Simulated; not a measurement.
System: AgCl, space group P4/mmm, 2 atoms in the cell, CsCl type, uniaxial (x) strain +0.5%.

Space group P4/mmm (No. 123). a = 3.396 Å, b = 3.396 Å, c = 3.411 Å, α = 90.00°, β = 90.00°, γ = 90.00°
```tsv
atom	site	symmetry	x	y	z
Ag	1a	4/mmm	0.0000	0.0000	0.0000
Cl	1d	4/mmm	0.5000	0.5000	0.5000
```

Computed with an electronic-structure code: DFT, r2SCAN, plane waves, PAW, no spin polarisation, 8×8×8 k mesh, 500 eV cutoff.

What will the density of states look like?

There is a gap; over the k points computed it is 1.22 eV (indirect; the smallest direct gap is 2.84 eV). The upper group of valence states starts about 5.2 eV under the valence-band top, with a gap beneath it; it holds about 16 electrons a cell. Within the window shown, the tallest peak of the filled states lies 1.9 eV under the valence-band top, at about 7.3 states per eV and cell.

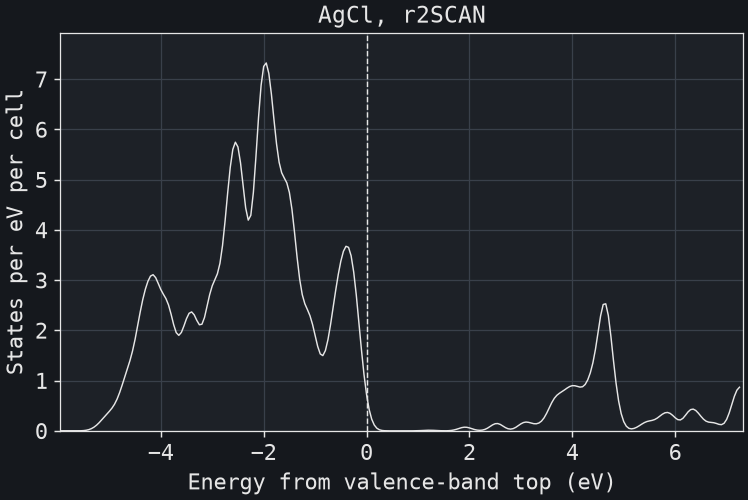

Density of states. Energies are counted from the top of the valence band. The curve is built from the levels of the k mesh with Gaussians 0.3 eV wide, which also blur the band edges.

Cost: the r2SCAN single point behind this (2 atoms in its input) took 5 s (wall time) on 4 threads (processor not recorded). The command was `dft run input.yaml --threads 4 --pin off --max-ram 3686MiB --backend cpu --events-out ev --progress --plain --runs-dir out`. The program was a development build.
